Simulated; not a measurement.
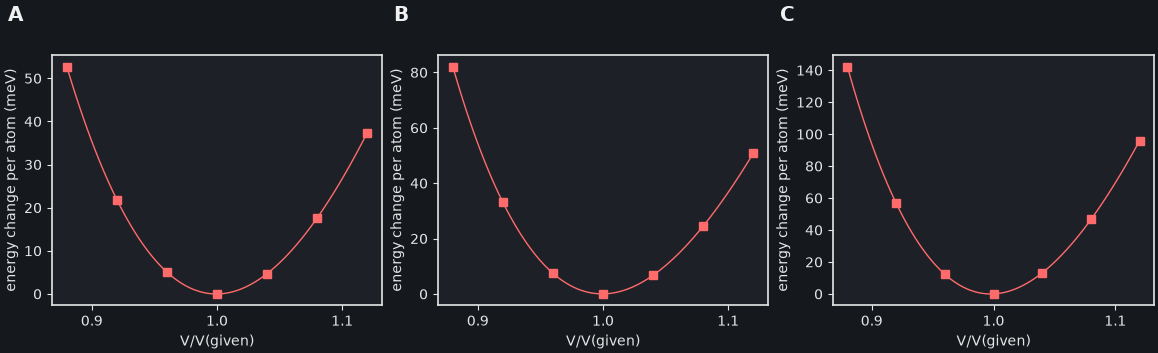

Each panel shows the energy change per atom against V/V(given) for one of these solids: Be, Fm-3m (No. 225), 7.5 Å³/atom; Ni, P6_3/mmc (No. 194), 10.0 Å³/atom; Zn, P6_3/mmc (No. 194), 13.6 Å³/atom.

How it was computed, with an electronic-structure code: plane-wave DFT, scalar-relativistic PAW made under PBE with cores redone for the functional, no dispersion; the given relaxed cell is scaled uniformly, energy at zero smearing counts from the unscaled cell, pressure at the given Fermi-Dirac smearing is positive in compression. Level: LDA, no spin polarisation.

Question: Match the panels to the solids.

Answer: A is Be (energy change per atom from 0.00 meV to 52.72 meV, V0 7.498 Å³/atom, B0 131 GPa); B is Zn (energy change per atom from 0.00 meV to 82.09 meV, V0 13.6 Å³/atom, B0 104 GPa); C is Ni (energy change per atom from 0 meV to 142 meV, V0 10.02 Å³/atom, B0 256 GPa).

For Ni, limits of the calculation: held non-magnetic: a magnetic state may lie lower.

Run times: 21 timed runs behind this needed 0.43 to 5.3 s of wall time each (median 1.6 s), on 2 threads of various Arm Neoverse and Intel Xeon processors. The hosts were shared, so the times are rough. The program was a development build.
